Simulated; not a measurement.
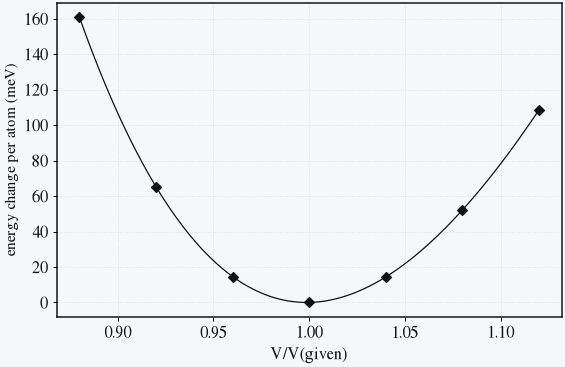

Plotted: energy change per atom against V/V(given).

How it was computed, with an electronic-structure code: plane-wave DFT, scalar-relativistic PAW made under PBE with cores redone for the functional, no dispersion; the given relaxed cell is scaled uniformly, energy at zero smearing counts from the unscaled cell, pressure at the given Fermi-Dirac smearing is positive in compression. Level: RPBE, no spin polarisation.

### For which of these solids was it computed?
A. Ru, P6/mmm (No. 191), 14.3 Å³/atom
B. Mn, Fm-3m (No. 225), 11.0 Å³/atom
C. Lu, Pm-3m (No. 221), 34.9 Å³/atom

B, Mn: energy change per atom from 0 meV to 161 meV, V0 10.96 Å³/atom, B0 265 GPa. The others give: Ru, energy change per atom from 0 meV to 224 meV, V0 14.31 Å³/atom, B0 278 GPa; Lu, energy change per atom from 0.00 meV to 45.46 meV, V0 34.68 Å³/atom, B0 27.4 GPa.

For Mn, limits of the calculation: held non-magnetic: a magnetic state may lie lower.

Timing: 21 timed runs behind this (RPBE equation of state) took 0.89 to 6.3 s of wall time each (median 1.7 s), on 2 threads of Arm Neoverse V2 or Intel Xeon Platinum 8259CL (Skylake/Cascade Lake), where recorded. Some hosts were shared, and the program was a development build.
